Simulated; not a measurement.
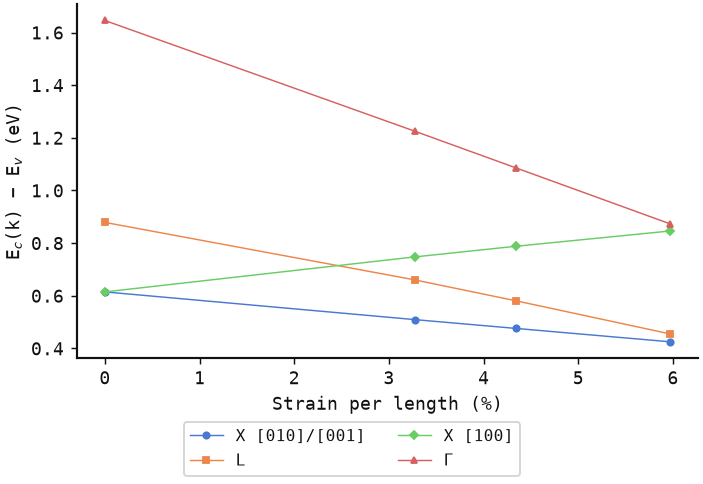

Lowest conduction level at each named k point, counted from the valence-band top at Γ.

System: zincblende GeSi, space group F-43m (No. 216), 2 atoms in the primitive cell, relaxed with r2SCAN; unstrained, cubic a = 5.545 Å. The cell is strained along x with the other two lengths held; symmetry fixes the atoms. Points keep the names of the unstrained cell; those that the strain makes unlike carry their directions on the cubic axes x, y, z. PBE, built-in PAW set, no spin polarisation, no spin-orbit coupling, 8×8×8 k mesh, 420 eV cutoff, Fermi-Dirac smearing of 0.02 eV.

Question: How does the strain split the X points of the conduction band?

Answer: Unstrained, the X points are equivalent. At +5.97 % the lowest conduction level is 0.43 eV at X [010]/[001] and 0.85 eV at X [100] above the valence top, a splitting of 0.42 eV, or 71 meV for each 1 % of strain on average.

The values:
```csv
strain,X [010]/[001] (eV),L (eV),X [100] (eV),Γ (eV)
0 %,0.61,0.88,0.61,1.65
+3.27 %,0.51,0.66,0.75,1.23
+4.34 %,0.48,0.58,0.79,1.09
+5.97 %,0.43,0.46,0.85,0.87
```

The smallest gap over all k points computed is 0.56, 0.44, 0.40 and 0.34 eV in turn; it lies up to 0.08 eV under the lowest value plotted. The strain splits the threefold valence top at Γ, and levels count from its highest part. Spin-orbit coupling is left out, which matters for Ge. LDA, GGA and most meta-GGA functionals understate gaps. The cell was built by a generator and needn't be a form met in nature.

Time and hardware: 4 timed runs behind this (PBE single point; inputs of 2 atoms) took 0.7 to 5.8 s of wall time each, on 2 to 4 threads (processor not recorded). Launch command of the longest: `dft run input.yaml --threads 2 --pin off --max-ram 2211MiB --backend cpu --events-out ev --progress --plain --runs-dir out`. The program was a development build.
